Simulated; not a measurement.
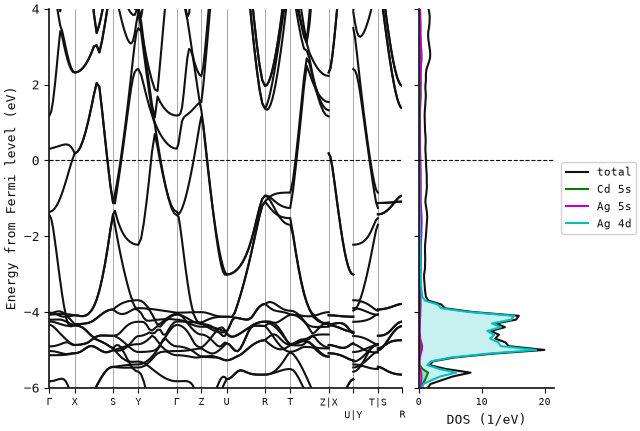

Describe the figure.

Band structure and density of states of CdAg, space group Pmma, 4 atoms in the cell. Computed with an electronic-structure code: DFT PBEsol, scalar-relativistic, plane waves, PAW, no spin polarisation, 10×16×10 k mesh, 420 eV cutoff, Gaussian smearing of 0.1 eV. Energies are counted from the Fermi level. The partial curves are projected on Löwdin-orthogonalised atomic shells; they sum to less than the total at higher energies, where shells without a projector contribute.

A metal: 3 bands cross the Fermi level along this path. Bands cross the Fermi level on Γ–X, X–S, S–Y, Y–Γ, Γ–Z, Z–U, T–Z, X–U and Y–T, and not on U–R, R–T and S–R. At Y the nearest levels lie 2.22 eV below and 2.41 eV above the Fermi level. The density of states at the Fermi level is about 1.1 per eV and cell (mean within 0.25 eV), or 0.29 per atom.

The structure is an invented one, so it need not be a known or stable phase. The cell is at −6 GPa in this functional.

The PBEsol single point behind this (4 atoms in its input) took 4.8 min on one thread of Arm Neoverse N1, with a peak memory of 1.4 GiB. Command: `dft run input.yaml --threads 1 --pin off --max-ram 2560MiB --backend cpu --events-out ev --progress --plain --runs-dir out`. The host was shared with other jobs. The program was a development build.
